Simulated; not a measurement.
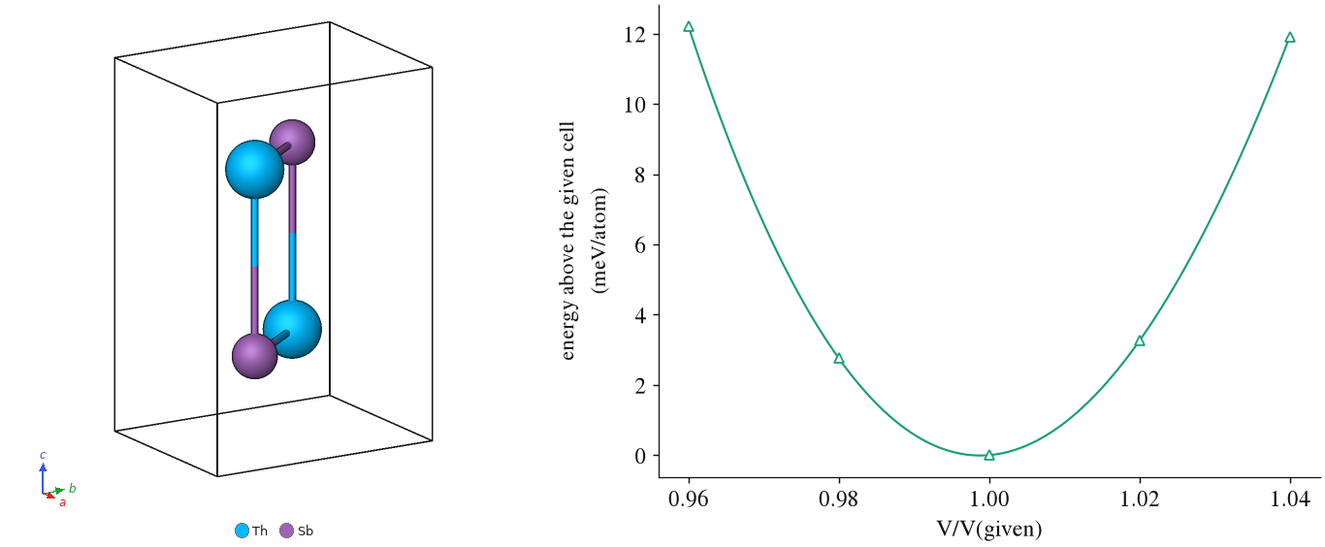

Plotted: energy above the given cell against V/V(given) for ThSb, space group P6_3/mmc (No. 194) (cell built by us, not taken from a database). The conventional cell is drawn beside the plot.

The given structure:
```
CELL_PARAMETERS angstrom
5.34844 0.00000 0.00000
-2.67422 4.63188 0.00000
0.00000 0.00000 6.23481
ATOMIC_POSITIONS crystal
Th 0.66667 0.33333 0.06260
Th 0.33333 0.66667 0.56260
Sb 0.66667 0.33333 0.56260
Sb 0.33333 0.66667 0.06260
```

Method: plane-wave density functional theory, PAW datasets, Gaussian smearing 0.05 eV: equation of state, the given cell scaled in volume with shape and atoms relaxed at each volume (as far as symmetry leaves them free); third-order Birch-Murnaghan fit. Level: PBEsol, no spin polarisation.

```csv
setting,value
PAW set,soft_2
wave cutoff,420 eV
k mesh,8×8×4
```

V(given) is 38.61 Å³/atom.

From this curve and the settings, what does the calculation give for the pressure at the same points?

The pressure falls from 2.706 GPa at V/V(given) 0.96 to −2.313 GPa at 1.04, and changes sign near 1.00.

```json
{"V/V(given)": "0.96", "pressure (GPa)": "2.706"}
{"V/V(given)": "0.98", "pressure (GPa)": "1.244"}
{"V/V(given)": "1.00", "pressure (GPa)": "-0.072"}
{"V/V(given)": "1.02", "pressure (GPa)": "-1.252"}
{"V/V(given)": "1.04", "pressure (GPa)": "-2.313"}
```

Wall times with 4 atoms in the input, where recorded: PBEsol fixed-volume relaxation (4 runs), 15 to 16 s each; PBEsol single point, 20 s. They ran on 4 threads (processor not recorded). Launch command: `dft run input.yaml --threads 4 --pin off --max-ram 4096MiB --backend cpu --events-out ev --progress --plain --runs-dir out`. This isn't a like-for-like benchmark. The program was a development build.
